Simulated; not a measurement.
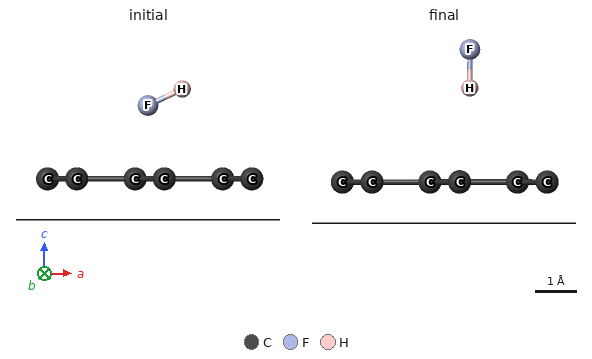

The structure of a slab of composition HC18F before (left) and after (right) a relaxation, at one scale.

The picture is a ball-and-stick view of the cell of the calculation, outlined in the plane, without the vacuum (origin shifted), seen along the b axis.

It is HF on graphene monolayer, set down by a guess. The run was meant to prepare an end point of a later path (dissociation) calculation, from a guessed geometry; whether the relaxed structure still is that end point isn't judged here.

All numbers below come from DFT PBE, scalar-relativistic, plane waves, PAW.

The input:
```yaml
crystal:
  lattice:
    - [7.398, 0.0, 0.0]
    - [-3.699, 6.406856, 0.0]
    - [0.0, 0.0, 11.0]
  atoms:
    - { symbol: C, position: [0.0, 0.0, 0.0909091] }
    - { symbol: C, position: [0.2222222, 0.1111111, 0.0909091] }
    - { symbol: C, position: [0.0, 0.3333333, 0.0909091] }
    - { symbol: C, position: [0.2222222, 0.4444444, 0.0909091] }
    - { symbol: C, position: [0.0, 0.6666667, 0.0909091] }
    - { symbol: C, position: [0.2222222, 0.7777778, 0.0909091] }
    - { symbol: C, position: [0.3333333, 0.0, 0.0909091] }
    - { symbol: C, position: [0.5555556, 0.1111111, 0.0909091] }
    - { symbol: C, position: [0.3333333, 0.3333333, 0.0909091] }
    - { symbol: C, position: [0.5555556, 0.4444444, 0.0909091] }
    - { symbol: C, position: [0.3333333, 0.6666667, 0.0909091] }
    - { symbol: C, position: [0.5555556, 0.7777778, 0.0909091] }
    - { symbol: C, position: [0.6666667, 0.0, 0.0909091] }
    - { symbol: C, position: [0.8888889, 0.1111111, 0.0909091] }
    - { symbol: C, position: [0.6666667, 0.3333333, 0.0909091] }
    - { symbol: C, position: [0.8888889, 0.4444444, 0.0909091] }
    - { symbol: C, position: [0.6666667, 0.6666667, 0.0909091] }
    - { symbol: C, position: [0.8888889, 0.7777778, 0.0909091] }
    - { symbol: F, position: [0.6045644, 0.7048099, 0.2536364] }
    - { symbol: H, position: [0.7350017, 0.7490368, 0.29] }
basis:
  ecutwfc: 420.0
kpoints:
  mp_grid: { grid: [2, 2, 1] }
hamiltonian:
  xc: pbe
scf:
  occupations: { method: gaussian, width: 0.02 }
  lower_state_search: "off"
relax:
  f_tol: 0.03
  max_steps: 60
  adjacent_minimum: "off"
```

Command:
```bash
dft run input.yaml --threads 1 --pin off --max-ram 3072MiB --backend cpu --events-out ev --progress --plain --runs-dir out
```

Q: Describe what moved and what it gained.

A: The atom that moves furthest relative to the structure's centre is F19 (1.60 Å at 31° to the normal (+c side)). Largest moves by element: F 1.60 Å, H 0.42 Å, C 0.10 Å. The lattice vectors keep their values. Some distances before and after: C11–C12 1.424 → 1.411 Å, C12–C17 1.424 → 1.436 Å, C10–C15 1.424 → 1.433 Å. Over 20 accepted moves (22 points after the start) the energy falls by 2.384 eV per cell of the calculation. The largest force component goes from 6.5 to 0.017 eV/Å. The line search rejected the trial steps at points 9, 17 of the run, counted from 0. The forces were under the threshold at step 18 (counted from 0), but the run went on from there.

Limits of the set-up: the periodic images lie only 7.4 Å apart, so the values are limited by the cell's size.

Cost: the PBE relaxation behind this (20 atoms in its input) needed 2 min of wall time on one thread of Arm Neoverse V2, with a peak memory of 0.61 GiB. The host was shared, so the time is rough. The program was a development build.
